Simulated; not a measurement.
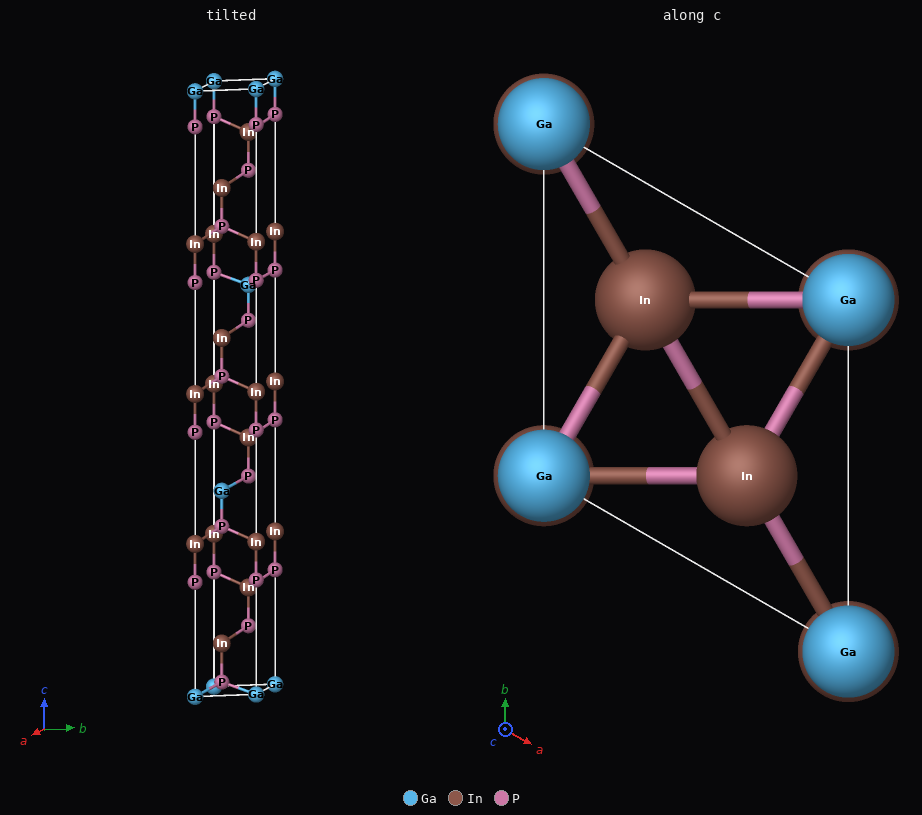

An orthographic ball-and-stick view of the structure, slightly off an axis and along the c axis. The conventional unit cell is outlined; an atom on or near a face, edge or corner is repeated at each equivalent position.

In3GaP4, space group R3m (No. 160), a = 4.098 Å, b = 4.098 Å, c = 40.248 Å, α = 90.00°, β = 90.00°, γ = 120.00°. Origin of the cell: a structure type filled with these elements by a generator (whether the compound takes this form wasn't checked). Earlier steps of the study, as a rule a relaxation of our own, may have changed the cell and positions, so they can lie some per cent off the listed ones. A calculation with the program used it as input.

This one geometry was computed with an electronic-structure code (DFT, plane waves, PAW) at five levels of theory: PBE with spin-orbit coupling, r2SCAN, PBE0, HSE06 and PBE. It was relaxed beforehand with r2SCAN.

**Which level gives the highest pressure at this volume, and what does that say about its equilibrium volume?**

Highest: PBE with spin-orbit coupling (1.7 GPa) and PBE (1.8 GPa), which points to the largest equilibrium volume. Lowest, with the smallest volume: r2SCAN (0.0 GPa), PBE0 (-0.2 GPa) and HSE06 (0.0 GPa). Levels within 0.5 GPa of each other can't be told apart.

**How does the band gap change with the level of theory?**

PBE with spin-orbit coupling: a gap of 0.49 eV, direct; PBE: a gap of 0.52 eV, direct; r2SCAN: a gap of 0.90 eV, direct; HSE06: a gap of 1.31 eV, direct; PBE0: a gap of 1.95 eV, direct.

**Collect the results in a table.**

| level | cutoff (eV) | k-mesh of the run's cell | gap (eV) | pressure (GPa) |
| --- | --- | --- | --- | --- |
| PBE with spin-orbit coupling | 420 | 8×8×8 | 0.49 | 1.7 |
| r2SCAN | 500 | 8×8×8 | 0.90 | 0.0 |
| PBE0 | 420 | 4×4×4 | 1.95 | -0.2 |
| HSE06 | 420 | 4×4×4 | 1.31 | 0.0 |
| PBE | 420 | 8×8×8 | 0.52 | 1.8 |

Gaps are taken on the k-mesh, the band path or extra points of each run.

Time and hardware: 5 timed runs behind this (inputs of 8 atoms) needed 9.6 s to 2 min of wall time each (median 53 s), on 4 threads of Intel Xeon 6975P-C (Granite Rapids). Among them: PBE band structure, 9.6 s; r2SCAN single point, 14 s; HSE06 single point, 2 min; PBE0 single point, 2 min. Launch command: `dft run input.yaml --threads 4 --pin off --max-ram 6451MiB --backend cpu --events-out ev --progress --plain --runs-dir out`. Each time covers all that its run computed. The hosts were shared, and the program was a development build.
